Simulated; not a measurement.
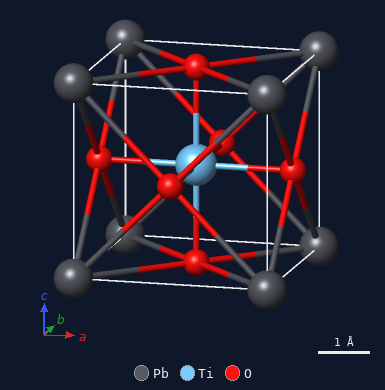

Ball-and-stick drawing of the structure, looking slightly off an axis. The wireframe shows the conventional unit cell.

TiPbO3, cubic perovskite, space group Pm-3m (No. 221), a = 3.967 Å, b = 3.967 Å, c = 3.967 Å, α = 90.00°, β = 90.00°, γ = 90.00°. The starting point was a structure type known for this compound. Earlier steps of the study may have refined or changed the cell and positions. The program was used for an electronic-structure calculation on it.

This one geometry was computed with an electronic-structure code (DFT, plane waves, PAW) at three levels of theory: r2SCAN, PBE with spin-orbit coupling and PBE.

### Which level gives the highest pressure at this volume, and what does that say about its equilibrium volume?

Highest: PBE with spin-orbit coupling (-0.2 GPa) and PBE (-0.1 GPa), which points to the largest equilibrium volume. Lowest, with the smallest volume: r2SCAN (-4.5 GPa). Levels within 0.5 GPa of each other can't be told apart.

### How does the band gap change with the level of theory?

PBE with spin-orbit coupling: a gap of 1.62 eV, indirect; PBE: a gap of 1.66 eV on the k-mesh; r2SCAN: a gap of 1.95 eV on the k-mesh.

### Collect the results in a table.

| level | cutoff (eV) | k-mesh of the run's cell | gap (eV) | pressure (GPa) |
| --- | --- | --- | --- | --- |
| r2SCAN | 500 | 8×8×8 | 1.95 | -4.5 |
| PBE with spin-orbit coupling | 420 | 6×6×6 | 1.62 | -0.2 |
| PBE | 420 | 8×8×8 | 1.66 | -0.1 |

Gaps are taken on the k-mesh, the band path or extra points of each run.

Wall times with 5 atoms in the input: PBE single point, 1.4 s; r2SCAN single point, 4.8 s; PBE single point with spin-orbit coupling, 15 s. They ran on 8 threads of AMD EPYC (Zen 3). Launch command: `dft run input.yaml --threads 8 --pin off --max-ram 15360MiB --backend cpu --events-out ev --progress --plain --runs-dir out`. The times give a sense of scale, and aren't a controlled comparison. The hosts were shared, so the times are rough. The program was a development build.
